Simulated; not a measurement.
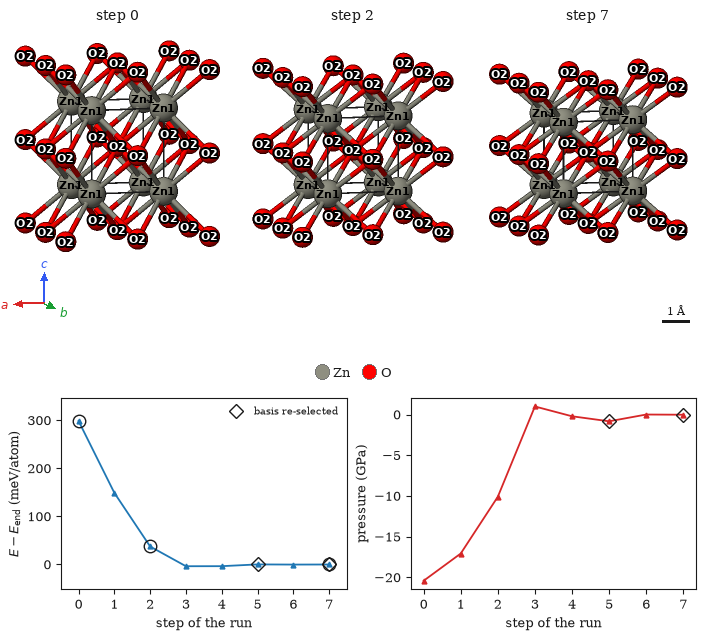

Frames of a relaxation of a crystal of ZnO (a generated structure, set up in P4/mmm) (coarse preliminary run), marked on the history of the run. Style: ball-and-stick. Shown: the cell of the calculation, from a free direction.

Level of theory: DFT PBE, scalar-relativistic, plane waves, PAW.

Input file:
```yaml
crystal:
  lattice:
    - [2.78814061, 0.0, 0.0]
    - [0.0, 2.78814061, 0.0]
    - [0.0, 0.0, 3.14130519]
  atoms:
    - { symbol: Zn, position: [0.0, 0.0, 0.0] }
    - { symbol: O, position: [0.5, 0.5, 0.5] }
basis:
  ecutwfc: 420
kpoints:
  mp_grid: { grid: [6, 6, 6] }
hamiltonian:
  xc: pbe
scf:
  occupations: { method: gaussian, width: 0.1 }
  lower_state_search: "off"
output:
  forces: true
  stress: true
  eigenvalues: true
relax:
  adjacent_minimum: "off"
  f_tol: 0.04
  max_steps: 70
  cell: { stress_tol: 0.4 }
```

Launched with:
```bash
dft run input.yaml --threads 1 --pin off --max-ram 2048MiB --backend cpu --events-out ev --progress --plain --runs-dir out
```

Q: Describe the path.

A: No atom moves by more than 0.005 Å relative to the cell. Cell: a = b 2.788 → 2.689 Å (−3.6 %), c 3.141 → 2.689 Å (−14.4 %). Volume −20.4 %. Near-neighbour distances that change, for instance: Zn1–O2 2.521 → 2.328 Å. The space group (tolerance 0.01 Å) goes from P4/mmm (No. 123) to Pm-3m (No. 221). Over 5 accepted moves (7 points after the start) the energy falls by 299 meV per atom. All forces vanish by symmetry, so only the cell relaxes. Pressure: −20.41 GPa at the start and −0.01 GPa at the end. The SCF was repeated twice at an unchanged geometry on a basis and grid sized afresh for the cell, which shifted the energy by 3.7 meV per atom at most. The run took 6.7 s on 1 thread of Intel(R) Xeon(R) Platinum 8488C (Sapphire Rapids), with other jobs on the host, peak memory 0.43 GiB. Energy changes below include the shifts from bases selected anew. From step 0 to 2: volume −13.7 %, energy −261 meV per atom. From step 2 to 7: volume −7.7 %, energy −37.5 meV per atom.

Limits of the set-up: the k-point mesh may be coarse for a cell with partly filled bands.
